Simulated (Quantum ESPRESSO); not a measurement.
# Nb: work function by face, part 3 of 6

Aim: the work function of the low-index faces of Nb, their order, and how far the functional matters.

Quantum ESPRESSO 7.5; plane-wave DFT, PBE, PseudoDojo norm-conserving pseudopotentials.

So far. Step 2 (Relaxing the ions of (110), PBE): The relaxation lowers the energy by 5 meV an atom. On the free atoms the largest force ends at 0.008 eV/Å. Step 6 (Electrostatic potential of (110)): On (110) the work function under PBEsol lies +0.09 eV from PBE's.

### Step 7. Relaxation with pw.x of (100), PBE

Level of this step: plane-wave DFT, PBE, GBRV ultrasoft pseudopotentials (Quantum ESPRESSO 7.5).

System of this step: Nb(100), 5 layers. The cell holds 5 atoms: 5 Nb. Its edges and angles: a = 3.300 Å, b = 3.300 Å, c = 22.600 Å, α = 90.0°, β = 90.0°, γ = 90.0°. It derives from Nb. Vacuum lies along c.

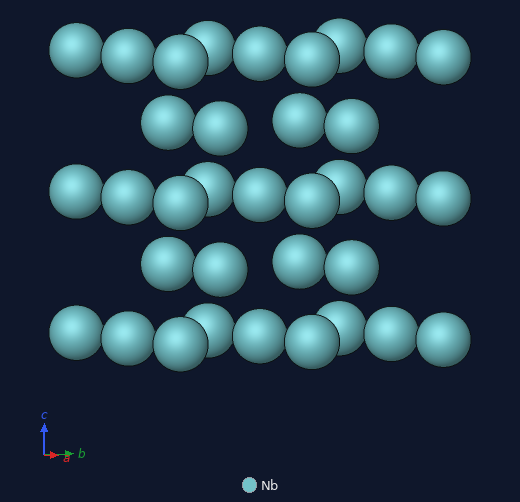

The cell of this step (niobium teal). 2×2×1 cells are drawn. Some periodic images of atoms are drawn too.

Input file 100.relax.in:

```
&control
  prefix = '100.relax'
  outdir = './out'
  pseudo_dir = './pseudo'
  nstep = 40
  forc_conv_thr = 0.001
  calculation = 'relax'
/
&system
  ibrav = 0
  nat = 5
  ntyp = 1
  ecutwfc = 40
  ecutrho = 200
  occupations = 'smearing'
  smearing = 'mv'
  degauss = 0.02
/
&electrons
  conv_thr = 1e-07
  mixing_beta = 0.4
  electron_maxstep = 120
  mixing_mode = 'local-TF'
/
&ions
/
ATOMIC_SPECIES
  Nb  92.9064  nb_pbe_v1.uspp.F.UPF
CELL_PARAMETERS angstrom
  3.30000000000000 0.00000000000000 0.00000000000000
  0.00000000000000 3.30000000000000 0.00000000000000
  0.00000000000000 0.00000000000000 22.60000000000000
ATOMIC_POSITIONS crystal
  Nb  0.000000000000 0.000000000000 0.353982300885
  Nb  0.500000000000 0.500000000000 0.426991150442
  Nb  0.000000000000 0.000000000000 0.500000000000 0 0 0
  Nb  0.500000000000 0.500000000000 0.573008849558
  Nb  0.000000000000 0.000000000000 0.646017699115
K_POINTS automatic
  8 8 1 0 0 0
```

Command:

```
OMP_NUM_THREADS=1 mpirun -n 4 pw.x -nk 4 -in 100.relax.in > 100.relax.out
```

Output:

```text
[banner, memory and clock lines left out]
Program PWSCF v.7.5 starts

          URL

     Message from routine setup:
     using ibrav=0 with symmetry is DISCOURAGED, use correct ibrav instead

     G-vector sticks info

     bravais-lattice index     =            0
     lattice parameter (alat)  =       6.2361  a.u.
     unit-cell volume          =    1660.8596 (a.u.)^3
     number of atoms/cell      =            5
     number of atomic types    =            1
     number of electrons       =        65.00
     number of Kohn-Sham states=           40
     kinetic-energy cutoff     =      40.0000  Ry
     charge density cutoff     =     200.0000  Ry
     scf convergence threshold =      1.0E-07
     mixing beta               =       0.4000
     number of iterations used =            8  local-TF  mixing
     energy convergence thresh.=      1.0E-04
     force convergence thresh. =      1.0E-03
     Exchange-correlation= SLA  PW   PBE  PBE
                           (   1   4   3   4   0   0   0)
     nstep                     =           40

     celldm(1)=   6.236096  celldm(2)=   0.000000  celldm(3)=   0.000000
     celldm(4)=   0.000000  celldm(5)=   0.000000  celldm(6)=   0.000000

     crystal axes: (cart. coord. in units of alat)
               a(1) = (   1.000000   0.000000   0.000000 )
               a(2) = (   0.000000   1.000000   0.000000 )
               a(3) = (   0.000000   0.000000   6.848485 )

     reciprocal axes: (cart. coord. in units 2 pi/alat)
               b(1) = (  1.000000  0.000000  0.000000 )
               b(2) = (  0.000000  1.000000  0.000000 )
               b(3) = (  0.000000  0.000000  0.146018 )

     PseudoPot. # 1 for Nb read from file:
     ./pseudo/nb_pbe_v1.uspp.F.UPF
     Pseudo is Ultrasoft + core correction, Zval = 13.0
     Generated by new atomic code, or converted to UPF format
     Using radial grid of  887 points,  6 beta functions with:
                l(1) =   0
                l(2) =   0
                l(3) =   1
                l(4) =   1
                l(5) =   2
                l(6) =   2
     Q(r) pseudized with  6 coefficients,  rinner =    1.000   1.000   1.000
                                                       1.000   1.000

     atomic species   valence    mass     pseudopotential
     Nb               13.00    92.90640     Nb( 1.00)

     16 Sym. Ops., with inversion, found

   Cartesian axes

     site n.     atom                  positions (alat units)
         1        Nb     tau(   1) = (   0.0000000   0.0000000   2.4242424  )
         2        Nb     tau(   2) = (   0.5000000   0.5000000   2.9242424  )
         3        Nb     tau(   3) = (   0.0000000   0.0000000   3.4242424  )
         4        Nb     tau(   4) = (   0.5000000   0.5000000   3.9242424  )
         5        Nb     tau(   5) = (   0.0000000   0.0000000   4.4242424  )

     number of k points=    15  Marzari-Vanderbilt smearing, width (Ry)=  0.0200
                       cart. coord. in units 2pi/alat
        k(    1) = (   0.0000000   0.0000000   0.0000000), wk =   0.0312500
        k(    2) = (   0.0000000   0.1250000   0.0000000), wk =   0.1250000
        k(    3) = (   0.0000000   0.2500000   0.0000000), wk =   0.1250000
        k(    4) = (   0.0000000   0.3750000   0.0000000), wk =   0.1250000
        k(    5) = (   0.0000000  -0.5000000   0.0000000), wk =   0.0625000
        k(    6) = (   0.1250000   0.1250000   0.0000000), wk =   0.1250000
        k(    7) = (   0.1250000   0.2500000   0.0000000), wk =   0.2500000
        k(    8) = (   0.1250000   0.3750000   0.0000000), wk =   0.2500000
        k(    9) = (   0.1250000  -0.5000000   0.0000000), wk =   0.1250000
        k(   10) = (   0.2500000   0.2500000   0.0000000), wk =   0.1250000
        k(   11) = (   0.2500000   0.3750000   0.0000000), wk =   0.2500000
        k(   12) = (   0.2500000  -0.5000000   0.0000000), wk =   0.1250000
        k(   13) = (   0.3750000   0.3750000   0.0000000), wk =   0.1250000
        k(   14) = (   0.3750000  -0.5000000   0.0000000), wk =   0.1250000
        k(   15) = (  -0.5000000  -0.5000000   0.0000000), wk =   0.0312500

     Dense  grid:    79157 G-vectors     FFT dimensions: (  30,  30, 200)

     Smooth grid:    56843 G-vectors     FFT dimensions: (  25,  25, 180)

     Initial potential from superposition of free atoms

     starting charge      64.9863, renormalised to      65.0000

     negative rho (up, down):  4.090E-03 0.000E+00
     Starting wfcs are   65 randomized atomic wfcs

     per-process dynamical memory:    68.4 Mb

     Self-consistent Calculation

     iteration #  1     ecut=    40.00 Ry     beta= 0.40
     Davidson diagonalization with overlap
     ethr =  1.00E-02,  avg # of iterations =  2.0

     negative rho (up, down):  1.466E-03 0.000E+00

     total energy              =    -589.51425941 Ry
     estimated scf accuracy    <       5.43257017 Ry

     iteration #  2     ecut=    40.00 Ry     beta= 0.40
     Davidson diagonalization with overlap
     ethr =  8.36E-03,  avg # of iterations =  1.0

     negative rho (up, down):  2.173E-04 0.000E+00

     total energy              =    -589.19634404 Ry
     estimated scf accuracy    <       2.24185683 Ry

     iteration #  3     ecut=    40.00 Ry     beta= 0.40
     Davidson diagonalization with overlap
     ethr =  3.45E-03,  avg # of iterations =  3.9

     negative rho (up, down):  1.363E-03 0.000E+00

     total energy              =    -588.96689158 Ry
     estimated scf accuracy    <       2.20295370 Ry

     iteration #  4     ecut=    40.00 Ry     beta= 0.40
     Davidson diagonalization with overlap
     ethr =  3.39E-03,  avg # of iterations =  4.3

     negative rho (up, down):  1.205E-04 0.000E+00

     total energy              =    -589.65144757 Ry
     estimated scf accuracy    <       8.21722929 Ry

     iteration #  5     ecut=    40.00 Ry     beta= 0.40
     Davidson diagonalization with overlap
     ethr =  3.39E-03,  avg # of iterations =  1.0

     negative rho (up, down):  1.258E-04 0.000E+00

     total energy              =    -589.68506951 Ry
     estimated scf accuracy    <       5.78728268 Ry

     iteration #  6     ecut=    40.00 Ry     beta= 0.40
     Davidson diagonalization with overlap
     ethr =  3.39E-03,  avg # of iterations =  1.0

     negative rho (up, down):  1.302E-04 0.000E+00

     total energy              =    -589.67912903 Ry
     estimated scf accuracy    <       5.62952090 Ry

     iteration #  7     ecut=    40.00 Ry     beta= 0.40
     Davidson diagonalization with overlap
     ethr =  3.39E-03,  avg # of iterations =  1.0

[...]
-50.3567 -50.3530 -49.9833 -49.6405 -49.6077 -26.6113 -26.6082 -26.5083
   -26.4946 -26.4393 -26.4096 -26.1824 -26.1159 -25.9975 -25.6988 -25.6047
   -25.5101 -25.4168 -25.4157 -25.4026  -0.7224   0.4790   0.9505   1.2895
     1.4485   1.6609   2.1304   3.2481   4.0797   4.1664   4.3362   4.5504
     4.6788   4.7403   4.9849   5.2761   5.4995   5.8987   6.1260   6.3527

          k = 0.0000 0.2500 0.0000 (  7105 PWs)   bands (ev):

   -50.3348 -50.3327 -49.9650 -49.6479 -49.6289 -26.7357 -26.6707 -26.6083
   -26.5777 -26.3642 -26.3474 -26.2156 -26.1141 -25.9744 -25.6481 -25.5992
   -25.5609 -25.4851 -25.4817 -25.3911   0.0608   0.9136   1.3491   1.4664
     1.5392   1.9360   2.8844   3.3946   3.7224   3.7681   3.8216   4.0514
     4.3473   4.5908   4.9749   5.8712   5.9423   6.1366   6.2775   6.4342

          k = 0.0000 0.3750 0.0000 (  7128 PWs)   bands (ev):

   -50.3126 -50.3118 -49.9433 -49.6559 -49.6539 -26.8263 -26.7403 -26.7110
   -26.6652 -26.2812 -26.2794 -26.2750 -26.0916 -25.9337 -25.6424 -25.6218
   -25.6064 -25.5951 -25.4380 -25.4192   0.8102   0.9101   1.4195   1.6680
     1.8587   2.6668   2.9907   3.2096   3.6816   3.7759   3.8008   3.9810
     4.0565   5.0814   5.4584   5.5159   6.1170   6.3568   6.5746   6.7044

          k = 0.0000-0.5000 0.0000 (  7120 PWs)   bands (ev):

   -50.3033 -50.3029 -49.9328 -49.6658 -49.6594 -26.8519 -26.7934 -26.7223
   -26.7145 -26.3138 -26.2412 -26.2405 -26.0842 -25.8997 -25.6672 -25.6608
   -25.6515 -25.5625 -25.4537 -25.4133   0.8167   0.9230   1.5021   1.7937
     2.2794   2.8693   3.0021   3.1275   3.3800   3.7091   3.8197   3.9443
     4.2878   5.2724   5.2855   5.8937   6.4943   6.7004   6.7376   6.8793

          k = 0.1250 0.1250 0.0000 (  7117 PWs)   bands (ev):

   -50.3486 -50.3455 -49.9767 -49.6426 -49.6144 -26.6277 -26.6142 -26.5251
   -26.4892 -26.4851 -26.4559 -26.1427 -26.1089 -26.0426 -25.6500 -25.6242
   -25.5071 -25.4927 -25.4228 -25.3789  -0.4366   0.7275   1.2151   1.4376
     1.6972   1.8109   2.1487   3.1346   3.6127   3.9447   4.0630   4.4890
     4.6675   4.9130   4.9445   5.0300   5.3717   6.0952   6.1219   6.6856

          k = 0.1250 0.2500 0.0000 (  7102 PWs)   bands (ev):

   -50.3288 -50.3270 -49.9594 -49.6479 -49.6321 -26.7125 -26.6606 -26.6113
   -26.5839 -26.4465 -26.4198 -26.1760 -26.1166 -26.0250 -25.6466 -25.6184
   -25.5539 -25.5118 -25.4288 -25.4158   0.3024   1.2190   1.6465   1.7899
     1.8340   2.0284   2.7486   3.2412   3.3347   3.4204   3.7575   4.0934
     4.2829   4.7106   4.7726   5.3074   5.7212   6.0087   6.3185   6.8331

          k = 0.1250 0.3750 0.0000 (  7103 PWs)   bands (ev):

   -50.3088 -50.3081 -49.9394 -49.6538 -49.6529 -26.8009 -26.7198 -26.7071
   -26.6720 -26.3991 -26.3388 -26.2649 -26.0912 -25.9921 -25.6637 -25.6566
   -25.5552 -25.5106 -25.4650 -25.4449   1.0467   1.2178   1.6883   1.9802
     2.1021   2.5266   2.8157   3.0828   3.2859   3.4971   3.8654   4.2070
     4.3758   4.8601   4.9843   5.3767   5.8607   6.3646   6.7319   6.7341

          k = 0.1250-0.5000 0.0000 (  7100 PWs)   bands (ev):

   -50.3004 -50.3000 -49.9299 -49.6627 -49.6563 -26.8302 -26.7659 -26.7212
   -26.7173 -26.3793 -26.3073 -26.3039 -26.0639 -25.9783 -25.7170 -25.6081
   -25.5888 -25.5265 -25.4620 -25.4572   1.1206   1.2054   1.7783   2.0910
     2.3101   2.7312   2.7597   2.9478   3.1523   3.2065   4.1763   4.2200
     4.6826   5.2815   5.2896   5.6435   5.7047   6.6087   6.8040   7.0587

          k = 0.2500 0.2500 0.0000 (  7081 PWs)   bands (ev):

   -50.3142 -50.3131 -49.9452 -49.6482 -49.6407 -26.6974 -26.6627 -26.6562
   -26.6096 -26.5125 -26.5076 -26.1911 -26.1308 -26.1195 -25.6505 -25.5737
   -25.5437 -25.5272 -25.5179 -25.3925   0.8584   1.9102   2.0710   2.4004
     2.4190   2.5263   2.6256   2.9384   3.1286   3.1591   3.3379   3.6760
     3.9149   4.8650   4.8736   5.0579   5.3231   5.8939   6.4262   7.3912

          k = 0.2500 0.3750 0.0000 (  7078 PWs)   bands (ev):

   -50.2996 -50.2990 -49.9298 -49.6506 -49.6487 -26.7533 -26.7333 -26.6995
   -26.6955 -26.4833 -26.4574 -26.3310 -26.1225 -26.0806 -25.6902 -25.5828
   -25.5622 -25.5296 -25.5062 -25.4259   1.3367   1.9733   2.0139   2.4124
     2.4252   2.6409   2.9018   3.0013   3.1344   3.5023   3.5222   3.8799
     4.3299   4.8156   5.1074   5.2612   5.3730   6.2704   6.5619   7.2400

          k = 0.2500-0.5000 0.0000 (  7068 PWs)   bands (ev):

   -50.2935 -50.2931 -49.9230 -49.6551 -49.6489 -26.7856 -26.7446 -26.7433
   -26.7343 -26.4447 -26.4203 -26.4166 -26.1028 -26.0276 -25.7847 -25.5842
   -25.5194 -25.5081 -25.4974 -25.4871   1.5603   1.8435   1.8770   2.3510
     2.4405   2.5508   2.6810   2.8506   3.0959   3.9304   3.9777   4.1838
     4.5829   4.9539   5.1718   5.5091   5.8519   6.5182   6.7782   7.1595

          k = 0.3750 0.3750 0.0000 (  7085 PWs)   bands (ev):

   -50.2903 -50.2899 -49.9201 -49.6484 -49.6437 -26.7995 -26.7597 -26.7566
   -26.7331 -26.4974 -26.4698 -26.3370 -26.2163 -26.0354 -25.7304 -25.6828
   -25.5783 -25.5224 -25.4955 -25.4051   1.2874   1.6107   2.3233   2.4008
     2.6665   2.8458   3.1192   3.2273   3.3960   3.5119   3.6562   3.8392
     4.0831   5.4773   5.5737   5.5760   5.8889   6.5855   6.6554   7.5576

          k = 0.3750-0.5000 0.0000 (  7070 PWs)   bands (ev):

   -50.2865 -50.2861 -49.9160 -49.6476 -49.6416 -26.8158 -26.8135 -26.7725
   -26.7663 -26.4841 -26.4526 -26.3470 -26.2081 -25.9870 -25.7897 -25.7523
   -25.5587 -25.5574 -25.4362 -25.4279   1.3169   1.3538   2.2768   2.4071
     2.7537   2.8592   2.8854   2.9785   3.4053   3.6537   3.7404   4.2961
     4.3021   5.7234   5.8928   6.2716   6.7043   6.7148   6.7749   7.6614

          k =-0.5000-0.5000 0.0000 (  7088 PWs)   bands (ev):

   -50.2836 -50.2833 -49.9132 -49.6445 -49.6385 -26.8557 -26.8557 -26.7839
   -26.7839 -26.4892 -26.4507 -26.2510 -26.2510 -25.9646 -25.8606 -25.7700
   -25.5922 -25.5922 -25.4100 -25.4100   1.1647   1.1984   2.3795   2.4602
     2.6939   2.6939   3.1211   3.1211   3.1641   3.5408   3.5408   4.5714
     4.5714   6.6803   6.6803   6.7129   6.7717   7.4747   7.4747   7.8339

     the Fermi energy is     4.4522 ev

!    total energy              =    -589.42997331 Ry
     estimated scf accuracy    <          1.2E-09 Ry
     smearing contrib. (-TS)   =       0.00276334 Ry
     internal energy E=F+TS    =    -589.43273665 Ry

     The total energy is F=E-TS. E is the sum of the following terms:
     one-electron contribution =   -4150.43476894 Ry
     hartree contribution      =    2077.26443437 Ry
     xc contribution           =     -91.96321458 Ry
     ewald contribution        =    1575.70081250 Ry

     convergence has been achieved in  12 iterations

     negative rho (up, down):  4.388E-03 0.000E+00

     Forces acting on atoms (cartesian axes, Ry/au):

     atom    1 type  1   force =     0.00000000    0.00000000    0.00236320
     atom    2 type  1   force =     0.00000000    0.00000000    0.00678221
     atom    3 type  1   force =     0.00000000    0.00000000    0.00000000
     atom    4 type  1   force =     0.00000000    0.00000000   -0.00678221
     atom    5 type  1   force =     0.00000000    0.00000000   -0.00236320

     Total force =     0.010157     Total SCF correction =     0.000030
     Energy error            =      5.4E-04 Ry
     Gradient error          =      6.8E-03 Ry/Bohr

     number of scf cycles    =   8
     number of bfgs steps    =   7

     energy             old  =    -589.4294351405 Ry
     energy             new  =    -589.4299733131 Ry

     CASE: energy            _new < energy            _old

     new trust radius        =       0.0360196962 bohr
     new conv_thr            =       0.0000000054 Ry

ATOMIC_POSITIONS (crystal)
Nb               0.0000000000        0.0000000000        0.3614863624
Nb               0.5000000000        0.5000000000        0.4249145204
Nb               0.0000000000        0.0000000000        0.5000000000    0   0   0
Nb               0.5000000000        0.5000000000        0.5750854796
Nb               0.0000000000        0.0000000000        0.6385
```

It took 4.4 min on 4 MPI ranks of Arm Neoverse V2, shared host; peak memory 0.66 GiB; 18 min of CPU time.

Relaxation path:

```csv
step,energy less that of the first step (eV),largest force (eV/Å)
1,0.0000,1.2248
2,-0.1078,1.0287
3,-0.1941,0.8157
4,-0.2621,0.4240
5,-0.2746,0.3188
6,-0.2796,0.3047
7,-0.2856,0.2602
8,-0.2929,0.1744
9,-0.2984,0.0373
10,-0.2987,0.0014
```

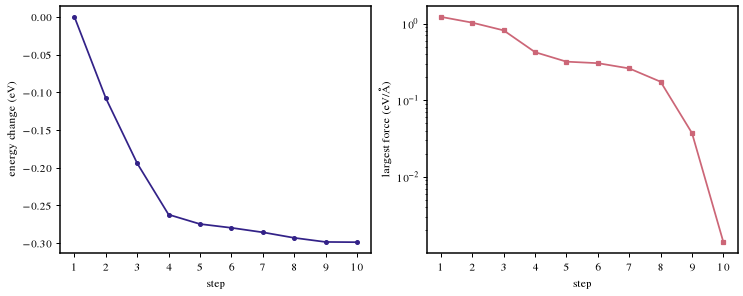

Energy and largest force along the relaxation.

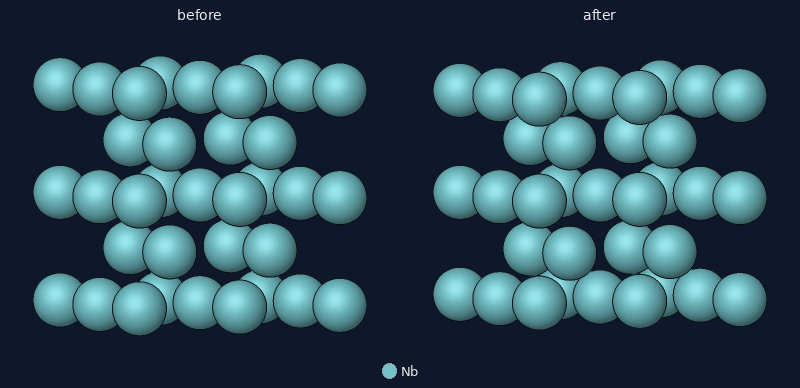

The structure before and after the relaxation, drawn at the same scale.

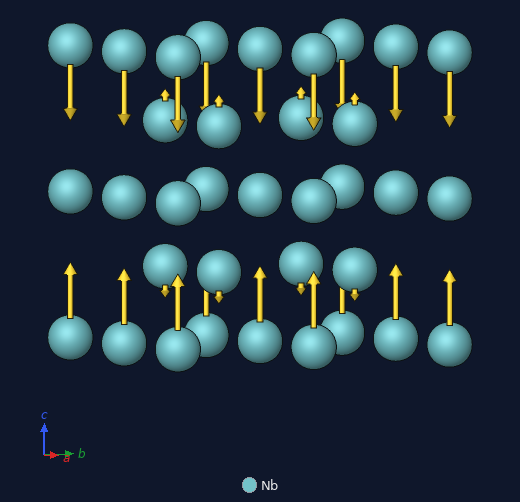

Displacements in the relaxation, exaggerated; the longest in the cell stands for 0.18 Å. 2×2×1 cells are drawn. Some periodic images of atoms are drawn too.

The atoms that moved most (Å):

```csv
atom,dx,dy,dz,length
Nb5,0.000,0.000,-0.176,0.176
Nb1,0.000,0.000,0.176,0.176
Nb4,0.000,0.000,0.041,0.041
Nb2,0.000,0.000,-0.041,0.041
```

Final coordinates:

```xyz
5
Lattice="3.3000 0.0000 0.0000 0.0000 3.3000 0.0000 0.0000 0.0000 22.6000" Properties=species:S:1:pos:R:3
Nb    0.0000    0.0000    8.1758
Nb    1.6500    1.6500    9.6086
Nb    0.0000    0.0000   11.3000
Nb    1.6500    1.6500   12.9914
Nb    0.0000    0.0000   14.4242
```

The relaxation lowers the energy by 60 meV an atom. On the free atoms the largest force ends at 0.001 eV/Å.

Numbers from this step:

| Property | Result |
| --- | --- |
| free energy | -8019.6091 eV |
| Fermi energy | 4.445 eV |

(Continued in part 4 of 6.)

[Logs are printed without paths, hosts, clocks, repeated set-up lines and the standing remarks that a program may print on its own settings, such as how far it seeks lower states.]

[Hosts, paths, dates, database ids (printed as entryN), source tags and the programs' standing remarks are cut or masked in the printed files.]

[Maps of the electrostatic potential energy from the unnamed code leave out the sawtooth potential of an applied field or a dipole correction, so their vacuum need not be flat; planar profiles and work functions include it.]
